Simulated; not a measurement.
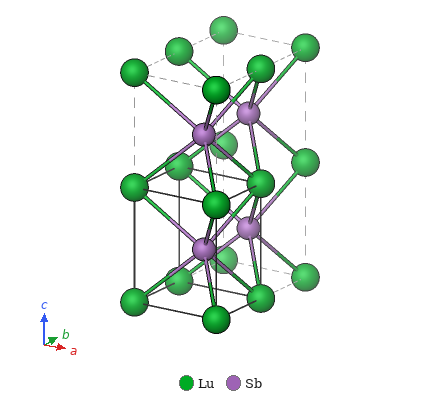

The structure; the drawing may span several cells.

Structure (in its standard cell), coordinates from a relaxation at fixed volume with DFT PBEsol, scalar-relativistic, plane waves, PAW; the starting structure was generated, so it need not be a known form of this composition:

```cif
data_structure
_symmetry_space_group_name_H-M 'P-6m2'
_symmetry_Int_Tables_number 187
_cell_length_a 4.1119
_cell_length_b 4.1119
_cell_length_c 3.7396
_cell_angle_alpha 90.000
_cell_angle_beta 90.000
_cell_angle_gamma 120.000
_cell_volume 54.76
loop_
_atom_site_label
_atom_site_type_symbol
_atom_site_symmetry_multiplicity
_atom_site_Wyckoff_symbol
_atom_site_fract_x
_atom_site_fract_y
_atom_site_fract_z
_atom_site_occupancy
Lu1 Lu 1 a 0.00000 0.00000 0.00000 1
Sb1 Sb 1 f 0.66667 0.33333 0.50000 1
```

> Predict the [101] zone-axis pattern (200 kV, kinematic, B = 0.3 Å²).

The spots form a centred rectangular net whose two shortest vectors correspond to d = 3.56 Å and 2.58 Å, 68.8° apart. They are 0 1 0 and 1 0 -1. The pattern has symmetry 2mm. No reflection of this zone is absent.

Strongest reflections with d > 0.86 Å, one of each family (|F|² from tabulated Gaussian fits of the electron scattering factors, times a small damping for the curvature of the Ewald sphere):

```
    hkl  d (Å)  I (strongest = 100)
 1 0 -1  2.579                  100
  0 1 0  3.561                   53
2 -1 -2  1.383                   41
  0 3 0  1.187                   29
 1 2 -1  1.266                   26
  0 2 0  1.781                   18
```

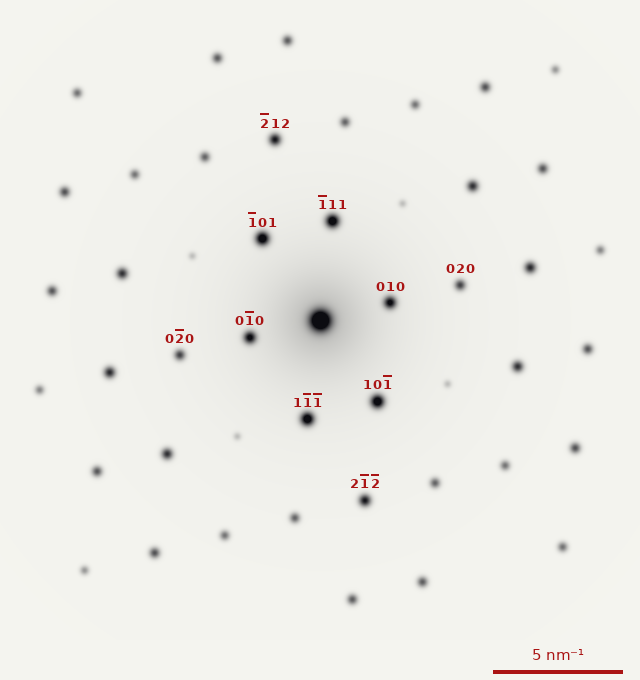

Calculated pattern, seen from the source side with [101] pointing towards the source.

Run time: the PBEsol fixed-volume relaxation behind this (2 atoms in its input) took 16 s of wall time on 4 threads (processor not recorded). The program was a development build.
